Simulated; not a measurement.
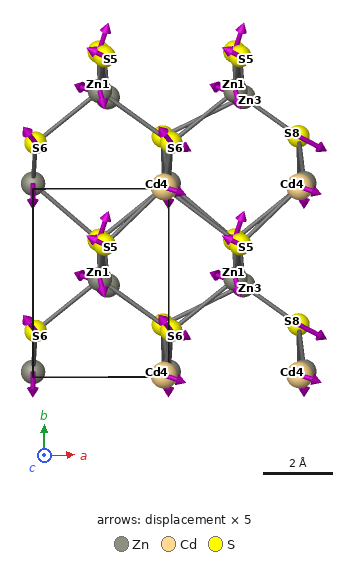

This is a relaxation of a crystal of Zn$_{3}$CdS$_{4}$ (a generated structure, set up in P1) (coarse preliminary run). The starting structure is drawn; purple arrows show the displacements (the part carried along by the change of the cell is left out), magnified 5 times.

A ball-and-stick model of the cell of the calculation, repeated 2 × 2 × 1 with one cell outlined, seen along the c axis.

Level of theory: DFT PBE, scalar-relativistic, plane waves, PAW.

Input
```yaml
crystal:
  lattice:
    - [-3.9484126957, -0.0063294135, -0.003007952]
    - [-0.0042795714, 0.0486255453, -5.4804244477]
    - [-0.0127258684, -7.7661320562, 0.0687161893]
  atoms:
    - { symbol: Zn, position: [0.4932917448, 0.5201418501, 0.7329378352] }
    - { symbol: Zn, position: [0.0005682657, 0.0282292663, 0.5063504348] }
    - { symbol: Zn, position: [0.5506119673, 0.4868994912, 0.2778513827] }
    - { symbol: Cd, position: [-0.0332366929, 0.0096986, -0.0014581125] }
    - { symbol: S, position: [0.5266362531, 0.7039967604, -0.0048402288] }
    - { symbol: S, position: [0.0188927548, 0.2450886084, 0.7234695126] }
    - { symbol: S, position: [0.4855596589, 0.7283183825, 0.4913081974] }
    - { symbol: S, position: [-0.0423239517, 0.2776270412, 0.2743809785] }
basis:
  ecutwfc: 420
kpoints:
  mp_grid: { grid: [4, 4, 2] }
hamiltonian:
  xc: pbe
scf:
  occupations: { method: gaussian, width: 0.1 }
  lower_state_search: "off"
output:
  forces: true
  stress: true
  eigenvalues: true
relax:
  adjacent_minimum: "off"
  f_tol: 0.025
  max_steps: 60
  cell: { stress_tol: 0.25 }
```

Launched with:
```bash
dft run input.yaml --threads 4 --pin off --max-ram 8192MiB --backend cpu --events-out ev --progress --plain --runs-dir out
```

What did the optimiser do to the structure, and how much energy did it gain?

Answer. Zn3 moves most relative to the cell: 0.26 Å along [−3 1 −1]. By element the largest moves are Zn 0.26 Å, S 0.20 Å, Cd 0.14 Å. The drawn cell changes as follows: a 3.948 → 3.930 Å (−0.5 %), b 5.481 → 5.547 Å (+1.2 %), c 7.766 → 7.899 Å (+1.7 %), α 91.0° → 90.0°, β 89.8° → 90.0°, γ 89.9° → 90.0°; the volume changes by +2.5 %. Among the contacts that change: Zn3–S8 1.973 → 2.369 Å, Zn2–S6 2.047 → 2.355 Å, Zn3–S7 2.117 → 2.379 Å, Zn3–S8 (another image) 2.609 → 2.370 Å. Bond angles that change, for instance: Zn2–S7–Zn3 121.5° → 110.0°, S7–Zn2–S7 100.3° → 111.3°, Zn2–S7–Zn2 100.3° → 111.3°. The space group (tolerance 0.01 Å) goes from P1 (No. 1) to Pmm2 (No. 25). After 4 accepted moves (5 points after the start) the energy has fallen by 218 meV per atom. Largest force component: 4.2 eV/Å at the start, 0.0077 eV/Å at the end. Pressure: 6.83 GPa at the start and 0.00 GPa at the end. At 1 point the geometry stayed and the basis and grid were re-selected for the new cell (energy shift of 0.2 meV per atom at most each time). Cost: 14 s on 4 threads of Intel(R) Xeon(R) 6975P-C (Granite Rapids), on a shared host, peak memory 0.61 GiB.
